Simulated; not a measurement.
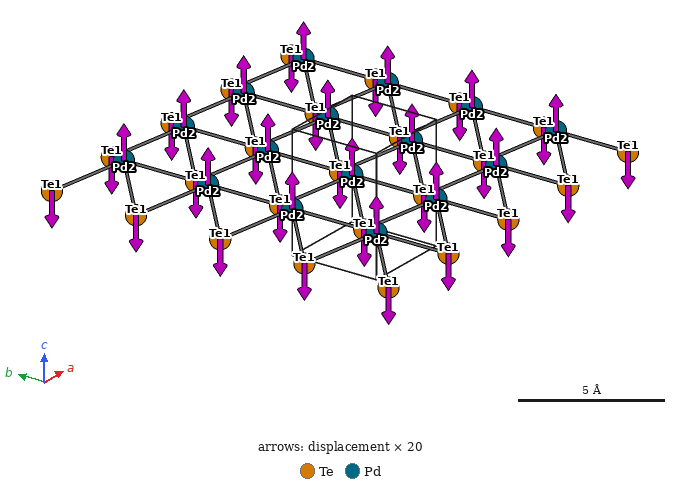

This is a relaxation of solid TePd (a generated structure, set up in P4mm). The starting structure is drawn; purple arrows show the displacements (the part carried along by the change of the cell is left out), 20 times their true length.

The picture is a ball-and-stick view of the cell of the calculation, repeated 3 × 3 × 1 with one cell outlined, seen from a free direction.

Method: DFT PBE, scalar-relativistic, plane waves, PAW. (plane-wave cutoff 420 eV; k-point mesh 16 × 16 × 12; occupations gaussian; smearing width 0.1 eV; no spin polarisation; cell and atoms relaxed; force threshold 0.01 eV/Å; at most 80 steps)

### What happened in the run?

The energy falls by 3.5 meV per atom in 7 accepted moves (8 points after the start). The largest force component goes from 0.011 to 0.0013 eV/Å. The pressure goes from −0.23 to 0.01 GPa. The SCF was repeated once at an unchanged geometry on a basis and grid sized afresh for the cell, which shifted the energy by 0.7 meV per atom at most. The largest moves relative to the cell, 0.071 Å, are those of Te1 and Pd2. Te1 goes along −c. By element the largest moves are Te 0.071 Å, Pd 0.071 Å. The volume changes by −10.3 %, with a = b 3.538 → 3.522 Å (−0.4 %), c 4.730 → 4.281 Å (−9.5 %). Some distances before and after: Te1–Pd2 2.679 → 2.687 Å. Bond angles that change, for instance: Te1–Pd2–Te1 138.1° → 135.9°, Pd2–Te1–Pd2 138.1° → 135.9°. The space group stays P4mm (No. 99). The run took 6.7 min on 1 thread of Arm Neoverse V2, on a shared host, peak memory 0.65 GiB.

Limits of the set-up: layers or molecules are held without a dispersion correction, so any spacing between them is unreliable.
